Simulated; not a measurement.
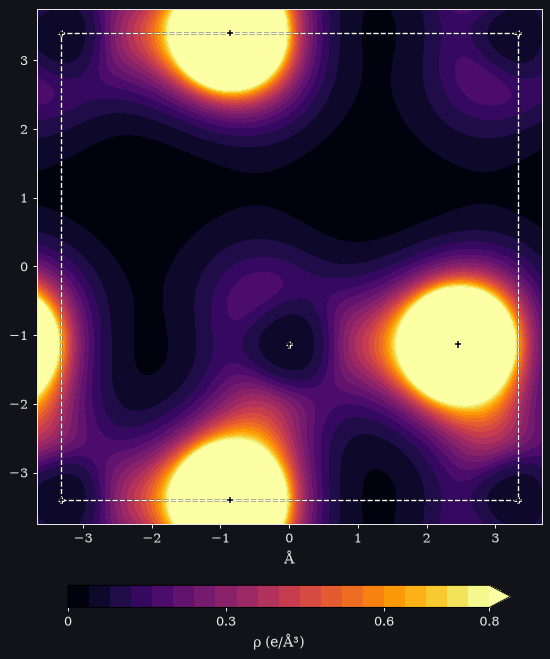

The valence electron density on a plane through atoms (crosses mark nuclei in the plane).

Theory: DFT, PBE, plane waves, PAW.

Candidates:
A. HfO2, a = 4.98 Å, b = 4.98 Å, c = 3.32 Å, α = 90.00°, β = 90.00°, γ = 90.00°. Space group P4₂/mnm; started from the rutile prototype, which need not be the ambient phase; changed on purpose from its base cell (hydrostatic strain +3.0%); computed pressure about −12 GPa in this cell.
B. AlAs, a = 3.93 Å, b = 3.93 Å, c = 6.65 Å, α = 90.00°, β = 90.00°, γ = 120.00°. Space group P6₃mc; started from the wurtzite prototype, which need not be the ambient phase; changed on purpose from its base cell (epitaxial xy strain -2.0%); computed pressure about 4 GPa in this cell.

Which system is this?

Answer. Candidate B: AlAs on the (110) plane of the conventional cell, which holds Al and As. Al–As (2.43 Å): the density is about 0.5 e/Å³ at the midpoint.

Cost: of two timed runs behind this (PBE single point; inputs of 4 to 6 atoms), the shorter needed 4.1 s of wall time and the longer 4.2 s, on 2 threads of AMD EPYC 7R13 (Zen 3). The hosts were shared, so the times are rough. The program was a development build.
